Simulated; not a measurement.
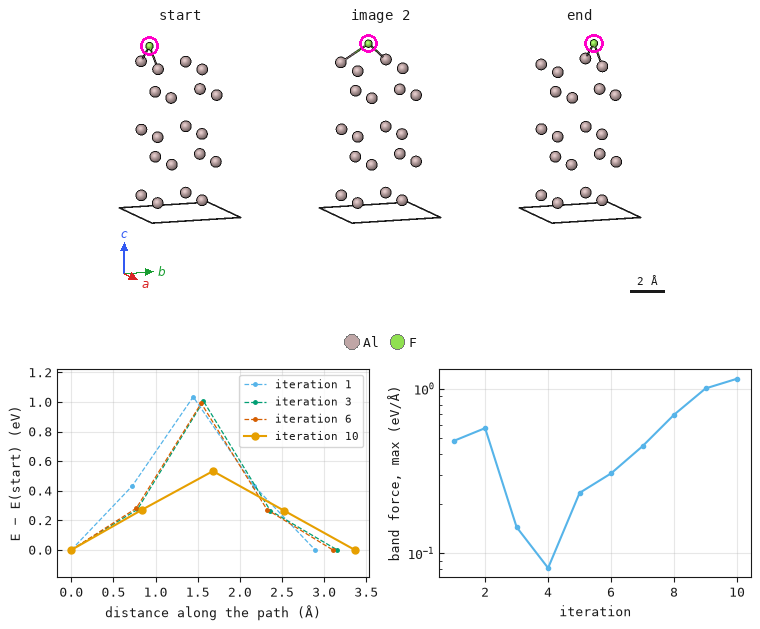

NEB run on F on Al(100) (21 atoms in the cell). Images are numbered from 0 (start) to 4 (end). The plot follows the band through its iterations. Style: ball-and-stick. Shown: the simulation cell, with the vacuum cut short (origin moved), slightly off an axis. The moving atom is ringed, with any periodic copies. Bonds to atoms that aren't drawn are left out.

Level of theory: DFT PBE, scalar-relativistic, plane waves, PAW. Run with plane-wave cutoff 420 eV; k-point mesh 4 × 4 × 1; Gaussian smearing 0.05 eV; 4 atoms held fixed; 3 movable images; climbing image; force threshold 0.05 eV/Å; iteration limit 10.

**How did the profile develop, and is the result final?**

The result isn't final. The band hadn't converged when the run stopped after 10 iterations. The largest component of the band force went from 0.48 to 1.2 eV/Å. The barrier read from it is provisional: over the last two iterations the highest image moved from 0.92 eV to 0.53 eV. The iteration limit was low. The first iteration put the highest image at 1.04 eV. The barrier is about 0.53 eV in both directions, with image 2 at the top; the ends have the same energy.

Limits of the set-up: the periodic images lie only 5.7 Å apart, so the values are limited by the cell's size.

The PBE path search behind this (21 atoms in its input) lasted 9.5 min of wall time on 2 threads of Arm Neoverse V1, with a peak memory of 1.6 GiB. The command was `dft run input.yaml --threads 2 --pin off --max-ram 5120MiB --backend cpu --events-out ev --progress --plain --runs-dir out`. The host was shared with other jobs. The program was a development build.
